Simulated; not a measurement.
## Al: 6 runs along one coordinate

System: Al (2 atoms in the cell).
Method: Kohn-Sham DFT of a periodic cell, PBE, built-in PAW, no spin polarisation.

The 6 runs differ only in the geometry, by an even scaling of the cell at fixed fractional positions. The structure was built on a prototype by a generator; it need not be a known phase.

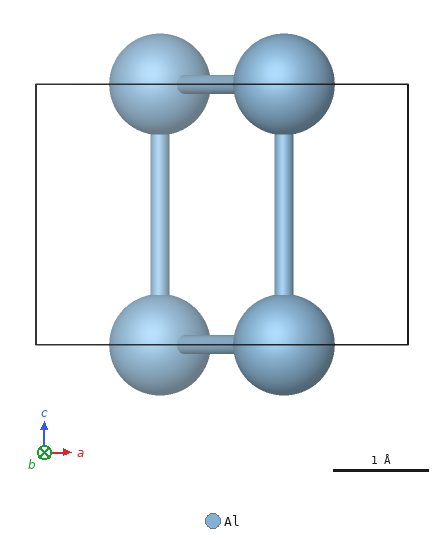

Figure 1. The structure of run 4 (ball-and-stick view of the cell of the calculation, along the b axis; atoms are numbered from 1 in the order of the input).

**Input of run 4**
```yaml
crystal:
  lattice:
    - [4.5213465623, 0.0, 0.0]
    - [-2.2606732811, 3.9156012806, 0.0]
    - [0.0, 0.0, 2.740630989]
  atoms:
    - { symbol: Al, position: [0.33333, 0.66667, 0.0] }
    - { symbol: Al, position: [0.66667, 0.33333, 0.0] }
hamiltonian:
  xc: pbe
  pseudopotentials: { kind: paw }
kpoints:
  mp_grid: { grid: [7, 7, 10] }
scf:
  occupations: { method: fermi_dirac, width: 0.05 }
output:
  forces: true
  stress: true
  eigenvalues: true
```

Command:
```bash
dft run input.yaml --threads 2 --pin off --max-ram 5632MiB --backend cpu --events-out ev --progress --plain --runs-dir out
```

Run 2 differs from it as follows:
```diff
-    - [4.5213465623, 0.0, 0.0]
-    - [-2.2606732811, 3.9156012806, 0.0]
-    - [0.0, 0.0, 2.740630989]
+    - [4.4614541252, 0.0, 0.0]
+    - [-2.2307270626, 3.8637329047, 0.0]
+    - [0.0, 0.0, 2.7043269662]
```

**Results, with one run withheld**

```tsv
run	volume per atom (Å³)	free energy per atom, from the lowest run given (meV)	pressure (GPa)
1	22.357	34.04	5.23
2	23.308	?	?
3	23.784	4.12	1.65
4	24.260	0.69	0.68
5	24.735	0.00	−0.20
6	25.211	1.78	−0.99
```

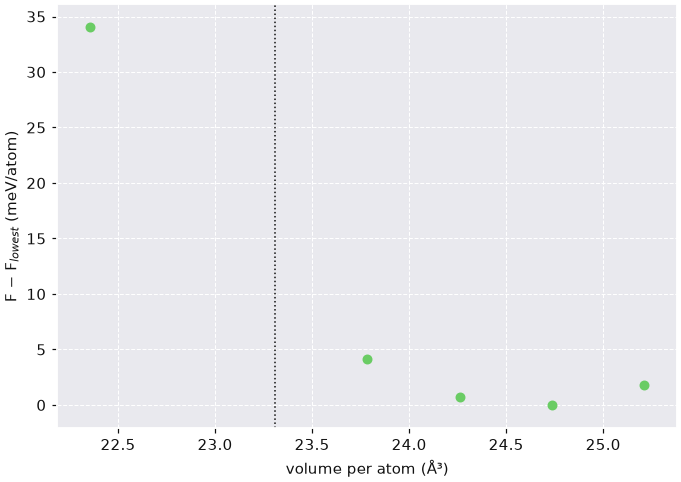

Figure 2. Free energy per atom of the runs given; the dotted line marks run 2.

What should run 2 give?

A cubic polynomial in V^(−2/3) (the Birch–Murnaghan form), fitted to the 5 runs given, misses them by under 0.01 meV per atom. With x = V^(−2/3) − 0.12007 Å⁻², it reads F = 1.95 + 2105.7 x + 5.5086e+05 x² + 8.6579e+05 x³ (meV per atom). At run 2 it gives 10.60 meV per atom, and the run itself gives 10.61. The slope of the fit gives a pressure −dF/dV of 2.73 GPa there, and the run prints 2.73 GPa. The fit has its minimum at 24.623 Å³ per atom, where V d²F/dV² gives 44.1 GPa. Cell shape and fractional positions are held, so this is the stiffness under even scaling; the relaxed bulk modulus wasn't computed.

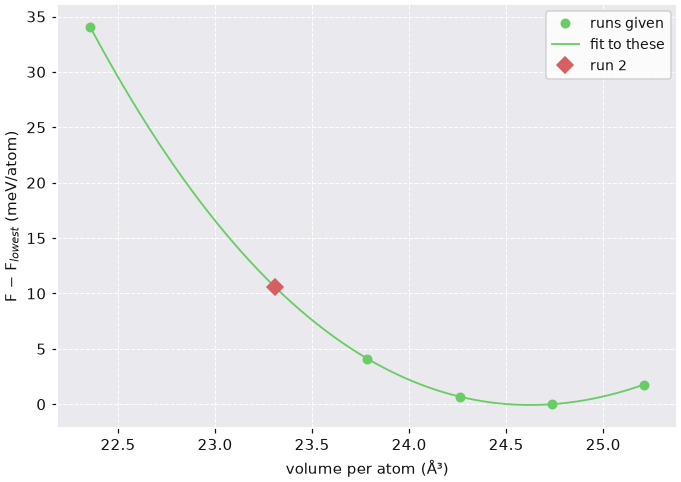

Figure 3. The fit and the withheld run.

**Output, shortened to warnings, some set-up lines, iterations and results (run 2)**
```
Warning: the atoms were moved onto the symmetric positions of the space group found under crystal.symmetry.tolerance 1.0e-5 (fractional; no operation is sought that the atoms, as they stand in a round, miss by more than twice it, and no atom is moved by as much as it), and the run uses the moved positions. Before a round's move an operation carried an atom to 4.46e-5 Å from where it should land, …
Basis set: ecut = 420 eV, 939 PW (Γ), exchange–correlation on 60×60×40 points (8 copies of the dense FFT grid, shifted against one another)
Symmetry: 24 space group operations
k-points: 48 of 490
Initial density: superposition of atomic densities (neutral atoms: chi_scale 0, normalization atom), corrected by the library's trained network
[...]
SCF iter   1: F=—  HF=-1074.007448 eV  |F-HF|=—  |Δ(HF+E_count)|=         —  Δρ=2.58e-3  dr2=4.51e-3  ethr=1.77e-3  ⟨swp⟩=5.5  Hψ=3057  notcnv=0
SCF iter   2: F=—  HF=-1074.006915 eV  |F-HF|=—  |Δ(HF+E_count)|=   5.33e-4  Δρ=1.56e-3  dr2=1.73e-3  ethr=7.52e-5  ⟨swp⟩=1.0  Hψ=721  notcnv=0
SCF iter   3: F=—  HF=-1074.006567 eV  |F-HF|=—  |Δ(HF+E_count)|=   3.48e-4  Δρ=7.92e-5  dr2=2.83e-6  ethr=2.88e-5  ⟨swp⟩=2.1  Hψ=466  notcnv=0
SCF iter   4: F=—  HF=-1074.006507 eV  |F-HF|=—  |Δ(HF+E_count)|=   5.96e-5  Δρ=1.42e-5  dr2=1.09e-7  ethr=4.72e-8  ⟨swp⟩=2.4  Hψ=472  notcnv=0
SCF iter   5: F=-1074.006508 eV  HF=-1074.006508 eV  |F-HF|=1.17e-9  |Δ(HF+E_count)|=   1.49e-7  Δρ=1.33e-6  dr2=1.27e-9  ethr=1.82e-9  ⟨swp⟩=2.2  Hψ=462  notcnv=0
SCF iter   6: F=-1074.006508 eV  HF=-1074.006508 eV  |F-HF|=1.14e-11  |Δ(HF+E_count)|=   1.59e-9  Δρ=1.41e-7  dr2=1.00e-11  ethr=2.12e-11  ⟨swp⟩=1.6  Hψ=1073  notcnv=0
SCF 1 converged in 6 iterations: F = -1074.006508 eV  dr2 = 1.00e-11
SCF converged after 6 iterations
Free energy (F): -1074.006508 eV
Harris-Foulkes:  -1074.006508 eV  (|F-HF|=1.14e-11)
Internal energy: -1074.001772 eV  (E = F + TS)
E sigma→0 (E₀):  -1074.004140 eV
Entropy (-TS):   -0.004735 eV (-2.368 meV/atom)
Fermi energy:    4.311186 eV
--- Per-component energies (eV) ---
  E_band       = 3.663627
  E_kinetic    = 42.181461
  E_local      = -9.592176  (includes V_loc(G=0)·N_el)
  E_nonlocal   = 22.252009
  E_hartree    = 5.725494
  E_xc         = -77.323672
  E_vxc        = -54.978092  (∫ρ·V_xc dr)
  E_paw        = -935.020878  (= ΣΔE_a)
  E_vpaw       = -7.650556  (= ΣTr[D̂ρ^β])
  E_aug_tail   = -0.000004  (compensation charges beyond the density's cutoff)
  E_ewald      = -122.224006
  E_smearing   = -0.004735  (= −TS)
  E_closure    = 0.000000  (closes the sum)
  Σ components = -1074.006508   (vs F -1074.006508, Δ=0.00e0)
--- Forces (eV/Å), atoms counted from 1 ---
  atom   1  Al     0.00000000     0.00000000     0.00000000
  atom   2  Al     0.00000000    -0.00000000    -0.00000000
  max |Σ_I F_I| component: 9.25e-18 eV/Å
--- Stress (GPa, compression-positive) ---
        3.125052       0.000000       0.000000
        0.000000       3.125052       0.000000
        0.000000       0.000000       1.950379
  P = ⅓ Tr σ = 2.7335 GPa (27.335 kbar)
```

The program warns: the structure was made exactly symmetric.
